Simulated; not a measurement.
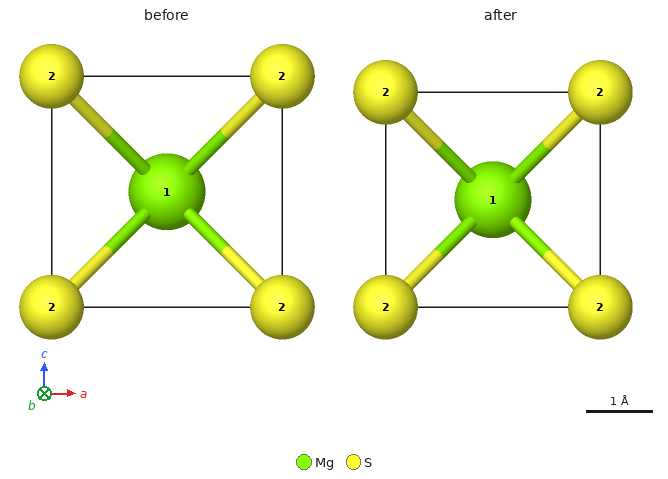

The structure of solid MgS (a generated structure, set up in Pm-3m) (coarse preliminary run) before (left) and after (right) a relaxation, at one scale.

The picture is a ball-and-stick view of the cell of the calculation, seen along the b axis.

Theory: DFT PBE, scalar-relativistic, plane waves, PAW. Set-up: plane-wave cutoff 420 eV; k-point mesh 6 × 6 × 6; occupations gaussian; smearing width 0.1 eV; no spin polarisation; cell and atoms relaxed; force threshold 0.04 eV/Å; at most 70 steps.

**Describe what moved and what it gained.**

The energy falls by 156 meV per atom in 3 accepted moves (4 points after the start). All forces vanish by symmetry, so only the cell relaxes. The pressure goes from −9.71 to −0.20 GPa. The SCF was repeated once at an unchanged geometry on a basis and grid sized afresh for the cell, which shifted the energy by 0.1 meV per atom at most. No atom moves by more than 0.005 Å relative to the cell. The drawn cell changes as follows: a = b = c 3.520 → 3.276 Å (−6.9 %); the volume changes by −19.4 %. Among the contacts that change: Mg1–S2 3.049 → 2.837 Å. The space group stays Pm-3m (No. 221). Cost: 9.4 s on 1 thread of Intel(R) Xeon(R) Processor @ 2.50GHz (Skylake/Cascade Lake), with other jobs on the host, peak memory 0.31 GiB.
